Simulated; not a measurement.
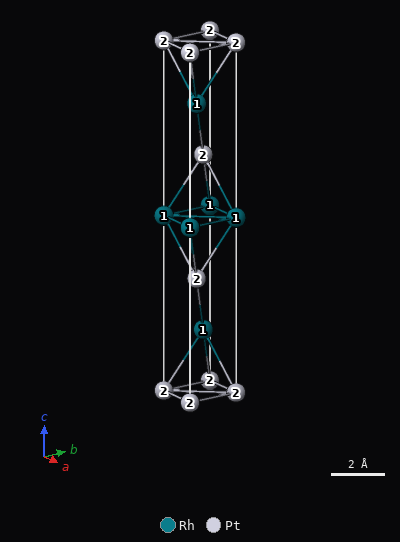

**Figure 1.** The structure (ball-and-stick view of the cell 3 times as large as that of the calculation, set on its symmetry axes, seen slightly off an axis; atoms are numbered from 1 in the order of the input). An atom can appear more than once, as a periodic image.

# Run report: PtRh, single-point calculation

System: PtRh (R-3m, 2 atoms in the cell).
Method: DFT, PBE, all-electron LAPW, Dirac equation with spin-orbit coupling.

The run did not end well. It belongs to a series of runs on one base structure; here: spin-orbit coupling on, LAPW. Figures and captions count atoms from 1; the log counts them from 0 in places.

### The program's output
```
LAPW: plane waves up to 8.759 Å⁻¹, error target 5.0e-4 eV per atom; Dirac's equation on spinors; Rh in spheres of 1.370 Å, 27 of its electrons in bands; Pt in spheres of 1.383 Å, 42 of its electrons in bands (how accurate: hamiltonian.pseudopotentials.lapw.basis_error, Limitations)
Engine: dft, aarch64-unknown-linux-gnu
Pseudopotentials: kind: all_electron
Pseudopotential: Rh, LAPW, valence charge 27, lapw/all_electron/dirac/gaussian/Rh, Dirac's equation, gaussian nucleus
Pseudopotential: Pt, LAPW, valence charge 42, lapw/all_electron/dirac/gaussian/Pt, Dirac's equation, gaussian nucleus
Functional definition: PBE
  parameter kappa = 0.804
  parameter beta = 0.06672455060314922
  exchange = pbe_x(kappa = kappa, mu = beta*pi^2/3)
  correlation = pbe_c(beta = beta)
non-collinear run that drives no moment, with spin-orbit: no starting moment large enough to seed its density (crystal.atoms[].spin), no starting occupations that ask for one, no magnetisation constraint and no magnetic field, so the semilocal B_xc is pinned to zero
Crystal: 2 atoms, lattice volume = 29.707 Å³
Basis set: ecut = 292.3194663439336 eV, 337 PW (Γ), FFT grids on a1−a3, a2−a3, a3, exchange–correlation at level 2
Bands: 84, of which v1, the nominal top of the filled ones, is band 69 counted from 1 (68 counted from 0)
Symmetry: 12 space group operations + 12 with time reversal
Magnetic group: BNS 166.98 (UNI 1328), of the structure as read, at distance tolerance 3.1e-5 Å
k-points: 489 of 4913
Non-local potential: Rh, projectors of the file, none
Non-local potential: Pt, projectors of the file, none
Initial density: superposition of atomic densities (chi_scale 0.1, normalization cell)
Initial wavefunctions: plane waves of lowest kinetic energy (no species holds an atomic orbital)
Functional: x = pbe(κ = 0.804, μ = 0.2195149727645171), c = pbe(β = 0.06672455060314922)
WARN: Davidson cushion dropped: with the persistent Ritz cushion the entry's largest phase would hold 5.03 GiB against the 5.00 GiB of host memory that it is held to; no solve now takes extra bands over from the last
iter 1 solved again at ethr=2.19e-3 eV; its pass at ethr=1.00e-1 eV (dr2=1.51e0 eV) is discarded
SCF iter   1: F=—  HF=-632077.052852 eV  |F-HF|=—  |Δ(HF+E_count)|=         —  Δρ=4.75e-2  dr2=1.51e0  dr2_m=0.00e0 (ungated)  ethr=2.19e-3  |M|=0.00e0 ∫|m|=0.00e0 μB  β_m=0.30  ⟨swp⟩=2.0  Hψ=229492  notcnv=0
preconditioner: auto → Kerker (q_TF=auto, 3.140 Å⁻¹)  [metal: Δε(μ)=0.001 eV  Ē_g=12.482 eV  σ=0.050 eV  W_gap=0.00  n_scr=16 (ndim 8)  ℏωp=29.7 eV  f_vac=0.000  D(μ)=3.52/eV (n_scr^D=48)]
spin=Noncollinear: Kerker preconditioning applied to the charge; magnetization (m_x, m_y, m_z) channels mix plain (no charge-response kernel on spin).
SCF iter   2: F=—  HF=-632076.247034 eV  |F-HF|=—  |Δ(HF+E_count)|=   8.06e-1  Δρ=2.30e-2  dr2=1.87e-1  dr2_m=0.00e0 (ungated)  ethr=2.19e-3  |M|=0.00e0 ∫|m|=0.00e0 μB  β_m=0.30  ⟨swp⟩=2.9  Hψ=109330  notcnv=0  defer=14
SCF iter   3: F=—  HF=-632076.165961 eV  |F-HF|=—  |Δ(HF+E_count)|=   8.11e-2  Δρ=2.62e-2  dr2=6.66e-1  dr2_m=0.00e0 (ungated)  ethr=2.71e-4  |M|=0.00e0 ∫|m|=0.00e0 μB  β_m=0.26  ⟨swp⟩=3.2  Hψ=120984  notcnv=0  defer=36
SCF iter   4: F=—  HF=-632076.073201 eV  |F-HF|=—  |Δ(HF+E_count)|=   9.28e-2  Δρ=9.05e-3  dr2=4.71e-2  dr2_m=0.00e0 (ungated)  ethr=2.71e-4  |M|=0.00e0 ∫|m|=0.00e0 μB  β_m=0.48  ⟨swp⟩=2.7  Hψ=109996  notcnv=0  defer=4
SCF iter   5: F=—  HF=-632076.064331 eV  |F-HF|=—  |Δ(HF+E_count)|=         —  Δρ=5.07e-3  dr2=2.43e-2  dr2_m=0.00e0 (ungated)  ethr=6.82e-5  |M|=0.00e0 ∫|m|=0.00e0 μB  β_m=0.54  ⟨swp⟩=2.1  Hψ=112808  notcnv=0  defer=30
the basis was enlarged: its passes take 13.0 MiB over the memory plan, 1 of 1 planned eigensolver slots
SCF iter   6: F=—  HF=-632076.062420 eV  |F-HF|=—  |Δ(HF+E_count)|=   1.91e-3  Δρ=2.07e-3  dr2=3.88e-3  dr2_m=0.00e0 (ungated)  ethr=3.52e-5  |M|=0.00e0 ∫|m|=0.00e0 μB  β_m=0.66  ⟨swp⟩=2.2  Hψ=109474  notcnv=0  defer=22
iter 7 solved again at ethr=5.24e-8 eV; its pass at ethr=5.62e-6 eV (dr2=3.62e-5 eV) is discarded
SCF iter   7: F=—  HF=-632076.062106 eV  |F-HF|=—  |Δ(HF+E_count)|=   3.14e-4  Δρ=4.88e-4  dr2=3.62e-5  dr2_m=0.00e0 (ungated)  ethr=5.24e-8  |M|=0.00e0 ∫|m|=0.00e0 μB  β_m=0.69  ⟨swp⟩=2.0  Hψ=187330  notcnv=0
```

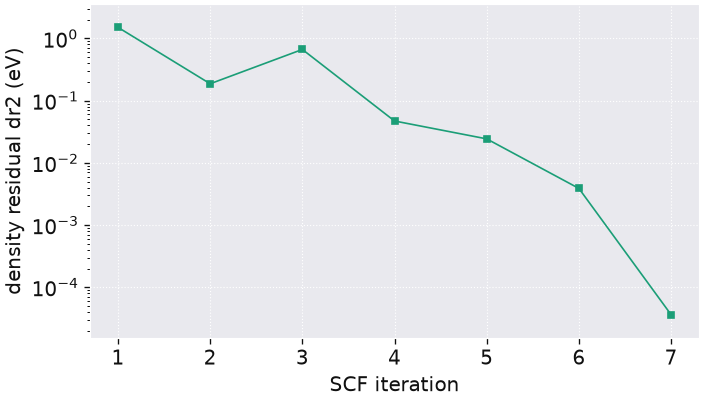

**Figure 2.** Convergence of the self-consistent field: density residual dr2 against the SCF iteration. The run ended after 7 iterations.

The run was set up as follows.

### Input file
```yaml
crystal:
  lattice:
    - [1.3827802278, 0.7983485368, 4.4850332032]
    - [-1.3827802278, 0.7983485368, 4.4850332032]
    - [0.0, -1.5966970735, 4.4850332032]
  atoms:
    - { symbol: Rh, position: [0.5, 0.5, 0.5] }
    - { symbol: Pt, position: [0.0, 0.0, 0.0] }
kpoints:
  mp_grid: { grid: [17, 17, 17] }
  band_path:
    path:
      - [0.0, 0.0, 0.0]
      - [0.5, 0.5, 0.5]
      - [0.8122099985, 0.1877900015, 0.5]
      - [0.5, -0.1877900015, 0.1877900015]
      - [0.5, 0.0, 0.0]
      - [0.0, 0.0, 0.0]
      - [0.3438950007, -0.3438950007, 0.0]
      - [0.6561049993, 0.0, 0.3438950007]
      - [0.5, 0.0, 0.5]
    npoints: 8
scf:
  occupations: { method: fermi_dirac, width: 0.05 }
hamiltonian:
  xc: pbe
  pseudopotentials: { kind: all_electron, lapw: { basis_error: 0.0005 } }
output:
  forces: true
  stress: true
  eigenvalues: true
magnetization:
  noncollinear: true
  spin_orbit: true
```

Run as:
```bash
dft run input.yaml --threads 2 --pin off --max-ram 5120MiB --backend cpu --events-out ev --progress --plain --runs-dir out
```

### What the run reported

- outcome: stopped at the time limit
- space group (tolerance 0.01 Å): R-3m (166)
- hardware: 2 threads of Arm Neoverse V2, 24 GiB of memory available, shared host
- wall time: 19 min (CPU time 32 min)
- peak memory: 4.3 GiB

The run was cut off by its time limit, so the output is incomplete.
